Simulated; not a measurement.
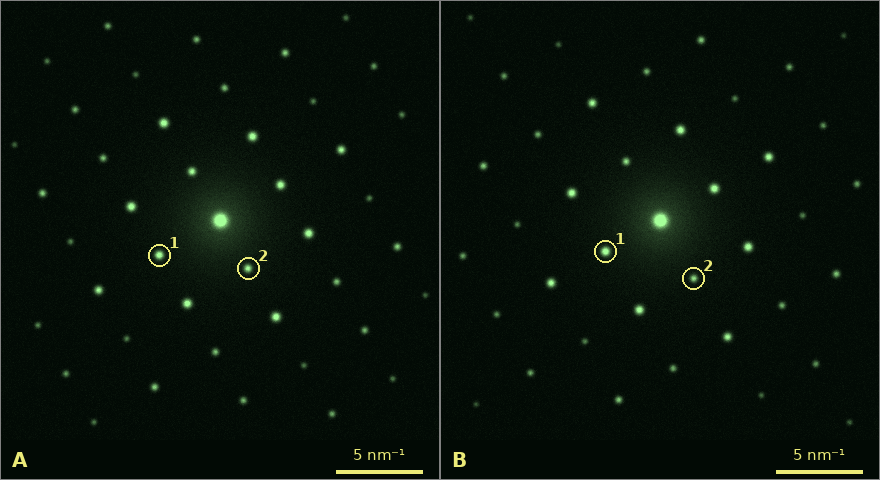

Kinematic electron diffraction patterns (300 kV, B = 0.5 Å², same scale) along [1-10] of the run's own cell, for the start and the end of one relaxation of Al2GaN3 with DFT PBE, scalar-relativistic, plane waves, PAW. k mesh 12×12×12. The start is a generated model structure, and the relaxation ends in the nearest stationary point of its symmetry, not necessarily the ground state. Spot 1 is -1 -1 0 and spot 2 is 0 0 -1 in both.

Start structure:

```
Al Ga N
1.0
     4.90546    0.00000    0.00000
    -2.45273    4.24825    0.00000
     0.00000    0.00000    3.06957
Al Ga N
2 1 3
Direct
  0.33333 0.66667 0.00000
  0.66667 0.33333 0.00000
  0.00000 0.00000 0.00000
  0.50000 0.00000 0.50000
  0.50000 0.50000 0.50000
  0.00000 0.50000 0.50000
```

**Which pattern belongs to the start structure, and which to the relaxed one?**

A is the start: its cell gives d(1) = 2.453 Å, d(2) = 3.070 Å and an angle of 90.0°. B is the relaxed structure, with d(1) = 2.735 Å (+11.5 %), d(2) = 2.545 Å (-17.1 %) and 90.0°.

**Name reflections whose intensity changes strongly on relaxation.**

0 0 2 goes from 100 to 57 % of the strongest spot; 0 0 1 goes from 49 to 28 % of the strongest spot.

**Summarise the relaxation behind the change.**

The volume changed by +3.1 % to 10.99 Å³ an atom; the fractional coordinates hardly changed; the space group stayed P6/mmm (No. 191); the free energy fell by 320 meV an atom. Relaxed cell: a = 5.469 Å, b = 5.469 Å, c = 2.545 Å, α = 90.00°, β = 90.00°, γ = 120.00°.

Cost: the PBE cell relaxation behind this (6 atoms in its input) needed 10 min of wall time on one thread of Arm Neoverse N1, with a peak memory of 0.46 GiB. The command was `dft run input.yaml --threads 1 --pin off --max-ram 2560MiB --backend cpu --events-out ev --progress --plain --runs-dir out`. The host was shared with other jobs. The program was a development build.
